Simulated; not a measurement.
# What a change does: single-point calculation on Se

System: Se (2 atoms in the cell).
Method of the first run: DFT, revPBE, plane waves (420 eV) with PAW, scalar-relativistic, no spin polarisation.

Text and figures count atoms from 1; the logs count them from 0 in places.

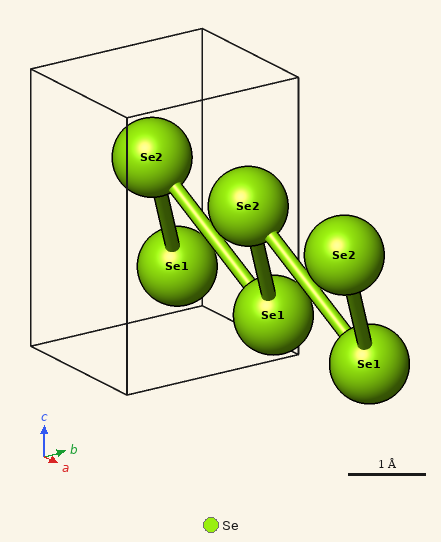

Figure 1. The structure (ball-and-stick view of the cell of the calculation, repeated 3 × 1 × 1, seen slightly off an axis; atoms are numbered from 1 in the order of the input).

Input, the first run:
```yaml
crystal:
  lattice:
    - [3.5462465659, 0.0, 0.0]
    - [-1.773123283, 3.0711396141, 0.0]
    - [0.0, 0.0, 3.6949901611]
  atoms:
    - { symbol: Se, position: [0.3333333333, 0.6666666667, 0.25] }
    - { symbol: Se, position: [0.6666666667, 0.3333333333, 0.75] }
hamiltonian:
  xc: revpbe
  pseudopotentials:
    kind: paw
    paw:
      Se: "pseudopotentials/Se.paw"
basis:
  ecutwfc: 420
  fft_grid_basis: typed
kpoints:
  mp_grid: { grid: [11, 11, 9], shift: [0, 0, 0] }
magnetization:
  spin_polarized: false
scf:
  occupations: { method: fermi_dirac, width: 0.1 }
  lower_state_search: "off"
output:
  stress: true
```

Hardware: 2 threads of an Arm (aarch64) CPU, shared host.

Output, shortened to warnings, some set-up lines, iterations and results (the first run):
```
Basis set: ecut = 420 eV, 787 PW (Γ)
Symmetry: 24 space group operations
k-points: 80 of 1089
Initial density: superposition of atomic densities (neutral atoms: chi_scale 0, normalization atom), corrected by the library's trained network
[...]
SCF iter   1: F=—  HF=-10945.786115 eV  |F-HF|=—  |Δ(HF+E_count)|=         —  Δρ=2.98e-3  dr2=1.52e-3  ethr=1.77e-3  ⟨swp⟩=5.2  Hψ=7239  notcnv=0
SCF iter   2: F=—  HF=-10945.787086 eV  |F-HF|=—  |Δ(HF+E_count)|=   9.71e-4  Δρ=1.92e-3  dr2=7.72e-4  ethr=4.75e-6  ⟨swp⟩=2.5  Hψ=3277  notcnv=0
SCF iter   3: F=—  HF=-10945.788071 eV  |F-HF|=—  |Δ(HF+E_count)|=   9.85e-4  Δρ=3.18e-4  dr2=3.32e-5  ethr=2.41e-6  ⟨swp⟩=2.9  Hψ=3086  notcnv=0
SCF iter   4: F=—  HF=-10945.788028 eV  |F-HF|=—  |Δ(HF+E_count)|=   4.27e-5  Δρ=1.11e-4  dr2=3.10e-6  ethr=1.04e-7  ⟨swp⟩=2.0  Hψ=2891  notcnv=0
SCF iter   5: F=—  HF=-10945.788029 eV  |F-HF|=—  |Δ(HF+E_count)|=   1.12e-6  Δρ=2.81e-5  dr2=2.95e-7  ethr=9.68e-9  ⟨swp⟩=2.0  Hψ=2901  notcnv=0
SCF iter   6: F=-10945.788029 eV  HF=-10945.788029 eV  |F-HF|=6.20e-8  |Δ(HF+E_count)|=   1.65e-9  Δρ=1.13e-5  dr2=5.43e-8  ethr=3.13e-10  ⟨swp⟩=4.1  Hψ=5784  notcnv=0
SCF 1 converged in 6 iterations: F = -10945.788029 eV  dr2 = 5.43e-8
SCF converged after 6 iterations
Free energy (F): -10945.788029 eV
Harris-Foulkes:  -10945.788029 eV  (|F-HF|=6.20e-8)
Internal energy: -10945.751726 eV  (E = F + TS)
E sigma→0 (E₀):  -10945.769877 eV
Entropy (-TS):   -0.036304 eV (-18.152 meV/atom)
Fermi energy:    11.729919 eV
--- Per-component energies (eV) ---
  E_band       = -679.774404
  E_kinetic    = 236.107399
  E_local      = -4229.630987  (includes V_loc(G=0)·N_el)
  E_nonlocal   = -1190.506516
  E_hartree    = 2131.631110
  E_xc         = -208.570837
  E_vxc        = -196.303689  (∫ρ·V_xc dr)
  E_paw        = -3832.002827  (= ΣΔE_a)
  E_vpaw       = 437.283362  (= ΣTr[D̂ρ^β])
  E_aug_tail   = -0.001159  (compensation charges beyond the density's cutoff)
  E_ewald      = -3852.383050
  E_core_change = -0.394859  (= ΣΔE_core)
  E_smearing   = -0.036304  (= −TS)
  E_closure    = 0.000000  (closes the sum)
  Σ components = -10945.788029   (vs F -10945.788029, Δ=0.00e0)
--- Stress (GPa, compression-positive) ---
        8.593435       0.000000      -0.000000
        0.000000       8.593435      -0.000000
       -0.000000      -0.000000      13.453596
  P = ⅓ Tr σ = 10.2135 GPa (102.135 kbar)
```

For the second run the input was changed thus:
```diff
-    - [3.5462465659, 0.0, 0.0]
-    - [-1.773123283, 3.0711396141, 0.0]
-    - [0.0, 0.0, 3.6949901611]
+    - [3.5991834236, 0.0, 0.0]
+    - [-1.7995917118, 3.1169842777, 0.0]
+    - [0.0, 0.0, 3.7501473998]
```

How does the second run compare with the first run?

With the same functional and potentials, the second run lies 45.8 meV per atom lower. The pressure goes from 10.21 to 5.99 GPa. The volume per atom goes from 20.12 to 21.04 Å³. The cell is scaled evenly with the atoms at fixed fractional positions, so −ΔP/Δ ln V estimates the bulk modulus midway between the two volumes: about 95 GPa. The number of SCF iterations is the same. The plane waves at Γ go from 787 to 805.

Output, shortened to warnings, some set-up lines, iterations and results (the second run):
```
Basis set: ecut = 420 eV, 805 PW (Γ)
Symmetry: 24 space group operations
k-points: 80 of 1089
Initial density: superposition of atomic densities (neutral atoms: chi_scale 0, normalization atom), corrected by the library's trained network
[...]
SCF iter   1: F=—  HF=-10945.877554 eV  |F-HF|=—  |Δ(HF+E_count)|=         —  Δρ=2.76e-3  dr2=1.34e-3  ethr=1.77e-3  ⟨swp⟩=5.1  Hψ=7117  notcnv=0
SCF iter   2: F=—  HF=-10945.878676 eV  |F-HF|=—  |Δ(HF+E_count)|=   1.12e-3  Δρ=1.78e-3  dr2=6.96e-4  ethr=4.20e-6  ⟨swp⟩=2.6  Hψ=3587  notcnv=0
SCF iter   3: F=—  HF=-10945.879665 eV  |F-HF|=—  |Δ(HF+E_count)|=   9.89e-4  Δρ=3.26e-4  dr2=3.36e-5  ethr=2.17e-6  ⟨swp⟩=2.8  Hψ=3064  notcnv=0
SCF iter   4: F=—  HF=-10945.879631 eV  |F-HF|=—  |Δ(HF+E_count)|=   3.49e-5  Δρ=1.07e-4  dr2=3.38e-6  ethr=1.05e-7  ⟨swp⟩=2.0  Hψ=2893  notcnv=0
SCF iter   5: F=—  HF=-10945.879631 eV  |F-HF|=—  |Δ(HF+E_count)|=   4.40e-7  Δρ=2.32e-5  dr2=2.08e-7  ethr=1.06e-8  ⟨swp⟩=2.0  Hψ=2905  notcnv=0
SCF iter   6: F=-10945.879631 eV  HF=-10945.879631 eV  |F-HF|=7.25e-8  |Δ(HF+E_count)|=   4.18e-8  Δρ=1.00e-5  dr2=4.71e-8  ethr=3.13e-10  ⟨swp⟩=4.0  Hψ=5761  notcnv=0
SCF 1 converged in 6 iterations: F = -10945.879631 eV  dr2 = 4.71e-8
SCF converged after 6 iterations
Free energy (F): -10945.879631 eV
Harris-Foulkes:  -10945.879631 eV  (|F-HF|=7.25e-8)
Internal energy: -10945.841293 eV  (E = F + TS)
E sigma→0 (E₀):  -10945.860462 eV
Entropy (-TS):   -0.038338 eV (-19.169 meV/atom)
Fermi energy:    10.922015 eV
--- Per-component energies (eV) ---
  E_band       = -701.670185
  E_kinetic    = 234.562725
  E_local      = -4320.177254  (includes V_loc(G=0)·N_el)
  E_nonlocal   = -1190.510933
  E_hartree    = 2166.328328
  E_xc         = -207.813796
  E_vxc        = -195.271564  (∫ρ·V_xc dr)
  E_paw        = -3832.112247  (= ΣΔE_a)
  E_vpaw       = 437.055987  (= ΣTr[D̂ρ^β])
  E_aug_tail   = -0.001129  (compensation charges beyond the density's cutoff)
  E_ewald      = -3795.722127
  E_core_change = -0.394859  (= ΣΔE_core)
  E_smearing   = -0.038338  (= −TS)
  E_closure    = 0.000000  (closes the sum)
  Σ components = -10945.879631   (vs F -10945.879631, Δ=0.00e0)
--- Stress (GPa, compression-positive) ---
        5.136686       0.000000      -0.000000
        0.000000       5.136686      -0.000000
       -0.000000      -0.000000       7.694927
  P = ⅓ Tr σ = 5.9894 GPa (59.894 kbar)
```

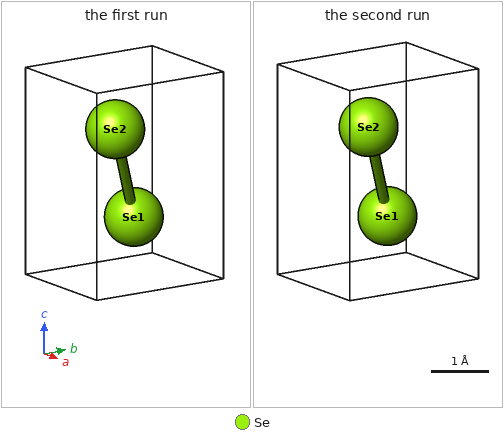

Figure 2. The two input geometries at one scale (ball-and-stick view of the cell of the calculation, seen slightly off an axis). No atom moves by more than 0.005 Å relative to the cell. The volume changes by +4.5 %, with a = b 3.546 → 3.599 Å (+1.5 %), c 3.695 → 3.750 Å (+1.5 %). Among the contacts that change: Se1–Se2 2.758 → 2.799 Å.

The two runs side by side:

```csv
quantity,the first run,the second run
outcome,converged,converged
free energy per atom (eV),−5472.8940,−5472.9398
"energy per atom, smearing taken to zero (eV)",−5472.8849,−5472.9302
pressure (GPa),10.21,5.99
volume per atom (Å³),20.12,21.04
SCF iterations,6,6
irreducible k-points,80,80
plane waves at Γ,787,805
wall time (shared host),1.5 s,1.5 s
```

For the first run: The cell is under a pressure of 10.2 GPa at this level, so it is not at its volume of zero pressure. For the second run: The cell is under a pressure of 6.0 GPa at this level, so it is not at its volume of zero pressure.
